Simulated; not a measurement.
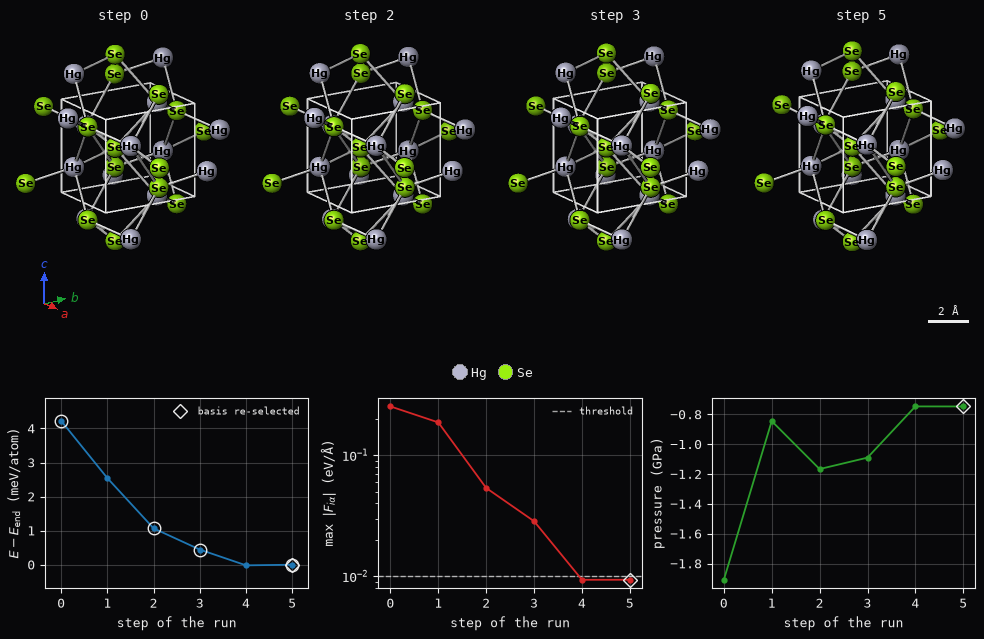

Frames of a relaxation of crystalline HgSe (a generated structure, set up in P3_121), marked on the history of the run. The picture is a ball-and-stick view of the cell of the calculation, seen slightly off an axis.

These are results of DFT PBE, scalar-relativistic, plane waves, PAW, not measurements. Settings: plane-wave cutoff 420 eV; k-point mesh 6 × 6 × 10; occupations gaussian; smearing width 0.1 eV; no spin polarisation; cell relaxed at fixed volume; force threshold 0.01 eV/Å; at most 30 steps.

**What happens along the run?**

The largest moves relative to the cell, 0.082 Å, are those of Hg atoms. Largest moves by element: Hg 0.082 Å, Se 0.010 Å. The drawn cell changes at constant volume: a = b 6.868 → 6.786 Å (−1.2 %), c 4.780 → 4.896 Å (+2.4 %). Near-neighbour distances that change, for instance: Hg–Se 3.220 → 3.307 Å, Hg–Se 2.587 → 2.542 Å. Among the angles between lasting bonds that change: Se–Hg–Se 155.1° → 158.5°, Hg–Se–Hg 92.0° → 89.4°. The space group stays P3_121 (No. 152). Over 4 accepted moves (5 points after the start) the energy falls by 4.2 meV per atom. Largest force component: 0.25 eV/Å at the start, 0.0094 eV/Å at the end. The pressure goes from −1.91 to −0.75 GPa. The SCF was repeated once at an unchanged geometry on a basis and grid sized afresh for the cell, which shifted the energy by less than 0.05 meV per atom at most. From step 0 to 2: Se atoms move most (0.03 Å), energy −3.2 meV per atom. From step 2 to 3: Hg atoms move most (0.02 Å), energy −0.6 meV per atom. From step 3 to 5: Hg atoms move most (0.03 Å), energy −0.4 meV per atom.

Time and hardware: the PBE fixed-volume relaxation behind this (6 atoms in its input) took 1.7 min of wall time on 4 threads of Arm Neoverse V2, with a peak memory of 0.88 GiB. Launch command: `dft run input.yaml --threads 4 --pin off --max-ram 8192MiB --backend cpu --events-out ev --progress --plain --runs-dir out`. The host was shared, and the program was a development build.
